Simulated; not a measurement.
# NdH₃: what the fields show

```yaml
crystal:
  lattice:
    - [4.14470, 0.00000, 0.00000]
    - [0.00000, 4.14470, 0.00000]
    - [0.00000, 0.00000, 4.14470]
  atoms:
    - { symbol: Nd, position: [0.50000, 0.50000, 0.50000] }
    - { symbol: Nd, position: [0.00000, 0.00000, 0.00000] }
    - { symbol: H, position: [0.00000, 0.25000, 0.50000] }
    - { symbol: H, position: [0.50000, 0.00000, 0.75000] }
    - { symbol: H, position: [0.25000, 0.50000, 0.00000] }
    - { symbol: H, position: [0.50000, 0.00000, 0.25000] }
    - { symbol: H, position: [0.75000, 0.50000, 0.00000] }
    - { symbol: H, position: [0.00000, 0.75000, 0.50000] }
```

Space group Pm-3n; a generated structure, not necessarily the stable one; changed on purpose from its base cell (volume × 0.88); computed pressure about 13 GPa in this cell; computed without spin polarisation; no Hubbard U on the f states and no spin–orbit coupling.

Computed with DFT PBE, scalar-relativistic, plane waves, PAW; 4f electrons in the core of a trivalent norm-conserving potential.

The density is the valence pseudo-density of a pseudopotential calculation; it isn't the true density close to the nuclei.

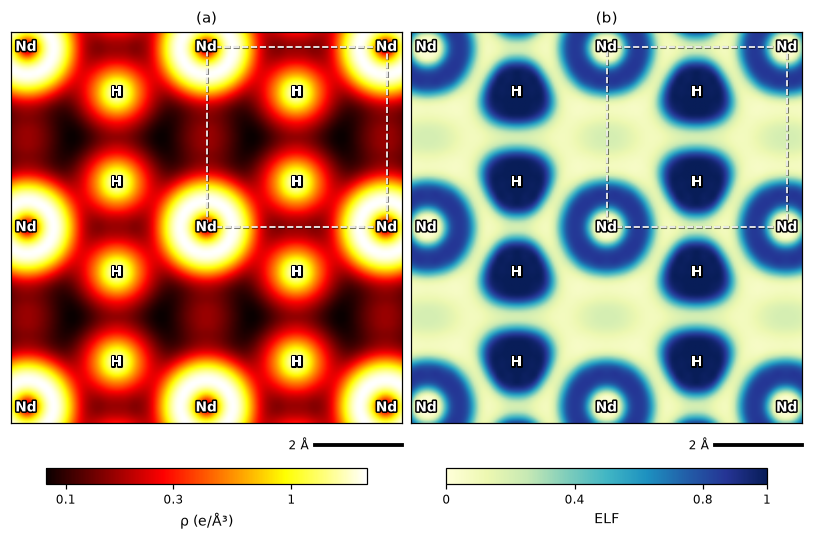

Figure 1. (a) valence electron density; (b) ELF on the (100) plane of the conventional cell.

What does the map show?

Answer. The section cuts through Nd and H sites.
Nd–H (2.32 Å): ρ is about 0.4 e/Å³ halfway; the ELF climbs to about 1 towards the hydrogen.
Between the atoms the lowest density in this plane is 0.08 e/Å³.
The features right at Nd lie inside the core regions, where the map follows smoothed inner orbitals and isn't to be read closely.

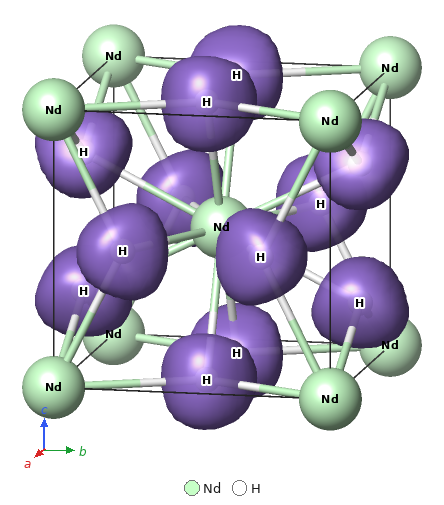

Figure 2. Isosurface of the ELF at 0.8 (purple), seen slightly off an axis. Only the valence region is drawn (cores and ρ < 0.01 e/Å³ removed). Sticks mark near contacts.

Describe the localisation domains.

Answer. The ELF exceeds this value in six regions around hydrogen nuclei, counted in one cell of 8 atoms. Regions shared between cells count once.

Does the calculation make it a metal, or give it a gap?

Answer. It has no gap at the Fermi level at this level of theory.

Timing: the PBE single point behind this (8 atoms in its input) took 7.8 s of wall time on one thread of Arm Neoverse V2, with a peak memory of 0.35 GiB. Launch command: `dft run input.yaml --threads 1 --pin off --max-ram 2816MiB --backend cpu --events-out ev --progress --plain --runs-dir out`. The host was shared with other jobs. The program was a development build.
